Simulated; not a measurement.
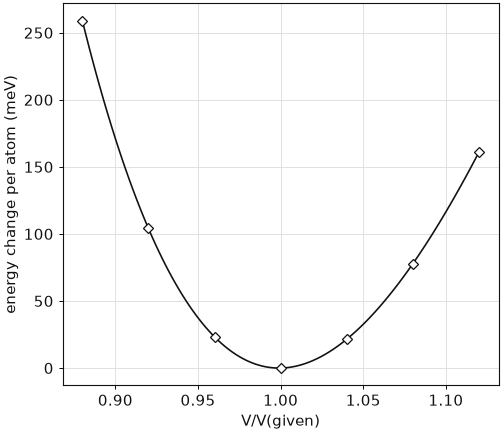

The picture above shows the energy change per atom against V/V(given).

Computed with an electronic-structure code: plane-wave DFT, scalar-relativistic PAW made under PBE with cores redone for the functional, no dispersion; the given relaxed cell is scaled uniformly, energy at zero smearing counts from the unscaled cell, pressure at the given Fermi-Dirac smearing is positive in compression. Level: LDA, no spin polarisation.

For which of these solids was it computed?
A. Pb, P6/mmm (No. 191), 29.2 Å³/atom
B. Pt, P6_3/mmc (No. 194), 14.9 Å³/atom
C. La, P6_3/mmc (No. 194), 32.8 Å³/atom

Answer. B, Pt: energy change per atom from 0 meV to 259 meV, V0 14.85 Å³/atom, B0 301 GPa. The others give: Pb, energy change per atom from 0.00 meV to 89.63 meV, V0 29.25 Å³/atom, B0 51.9 GPa; La, energy change per atom from 0.00 meV to 42.66 meV, V0 32.58 Å³/atom, B0 28.6 GPa.

Run times: 21 timed runs behind this (inputs of 2 to 3 atoms) took 1 to 4.8 s of wall time each (median 2.6 s), on 2 threads of various Arm Neoverse and Intel Xeon processors. The hosts were shared, and the program was a development build.
